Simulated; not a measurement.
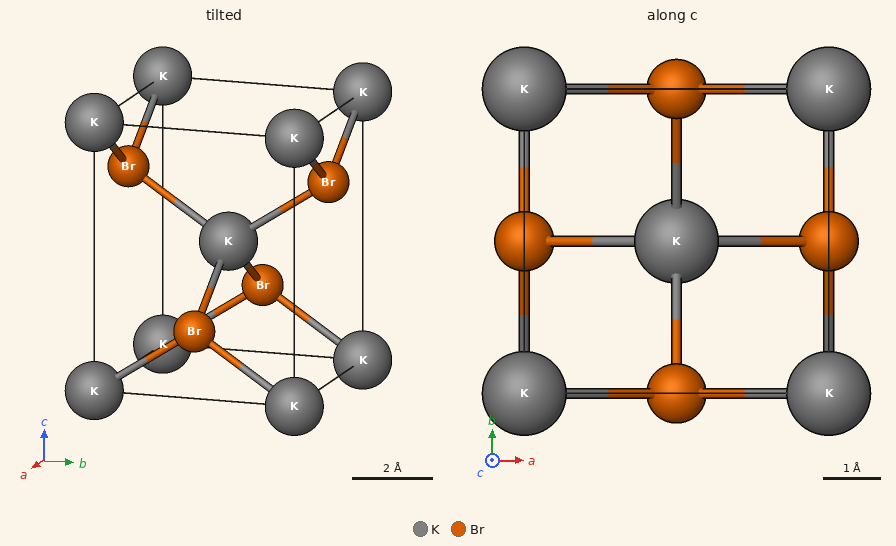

View slightly off an axis and along the c axis, drawn as a ball-and-stick model. Lines trace the edges of the conventional unit cell.

KBr, space group I-4m2 (No. 119), a = 5.350 Å, b = 5.350 Å, c = 6.977 Å, α = 90.00°, β = 90.00°, γ = 90.00°. Origin of the cell: a structure type filled with these elements by a generator (whether the compound takes this form wasn't checked). The cell was then strained or its atoms displaced on purpose. The program was used for an electronic-structure calculation on it.

This one geometry was computed with an electronic-structure code (DFT, plane waves, PAW) at three levels of theory: HSE06, r2SCAN and PBE. It was relaxed with r2SCAN and then strained.

How does the band gap change with the level of theory?

Answer. PBE: a gap of 4.25 eV, indirect; r2SCAN: a gap of 4.81 eV, indirect; HSE06: a gap of 5.36 eV, indirect.

Collect the results in a table.

Answer.
| level | cutoff (eV) | k-mesh of the run's cell | gap (eV) | pressure (GPa) |
| --- | --- | --- | --- | --- |
| HSE06 | 420 | 4×4×4 | 5.36 | 0.2 |
| r2SCAN | 500 | 6×6×6 | 4.81 | 0.0 |
| PBE | 420 | 6×6×6 | 4.25 | 0.3 |

Gaps are taken on the k-mesh or band path of each run.

Wall times with 2 atoms in the input: PBE single point, 2.5 s; r2SCAN single point, 6.2 s; HSE06 single point, 34 s. They ran on 4 threads of Arm Neoverse N1. Launch command: `dft run input.yaml --threads 4 --pin off --max-ram 3686MiB --backend cpu --events-out ev --progress --plain --runs-dir out`. Each time covers all that its run computed. The hosts were shared, and the program was a development build.
